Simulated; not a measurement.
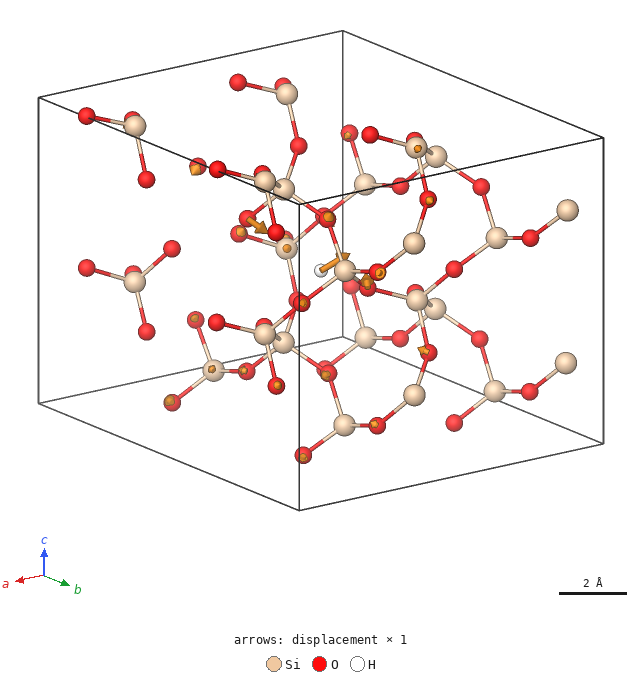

A relaxation of a defect cell of composition Si23O48H. The starting structure is drawn; orange arrows show the displacements, at their true length.

The picture is a ball-and-stick view of the cell of the calculation (origin shifted), seen from a free direction.

All numbers below come from DFT, PBEsol, PAW, plane waves. (plane-wave cutoff 420 eV; k-point mesh 1 × 1 × 1; mesh shifted by (0.25, 0.25, 0.25); collinear spin; atoms relaxed in a fixed cell; force threshold 0.03 eV/Å; at most 80 steps)

**Describe the change and its energy.**

Over 16 geometry steps the energy falls by 4.917 eV per cell of the calculation. The largest force component goes from 3.2 to 0.029 eV/Å. The H atom moves most: 1.12 Å roughly along [−3 −1 1]. By element the largest moves are H 1.12 Å, O 0.83 Å, Si 0.25 Å. The cell doesn't change. Some distances before and after: H–O 1.687 → 1.095 Å, O–Si 1.586 → 1.747 Å, O–Si 1.569 → 1.648 Å, O–Si 1.691 → 1.614 Å. New near contacts form: H–O (1.69 → 1.09 Å). Bond angles that change, for instance: Si–O–Si 143.7° → 121.7°, Si–O–Si 145.0° → 161.1°, Si–O–Si 142.6° → 157.7°. The program noted that the starting moments weren't kept. The run took 32 s on 1 × NVIDIA GB300 Max-Q with 8 threads of Arm Neoverse-V2, peak memory 1.8 GiB.
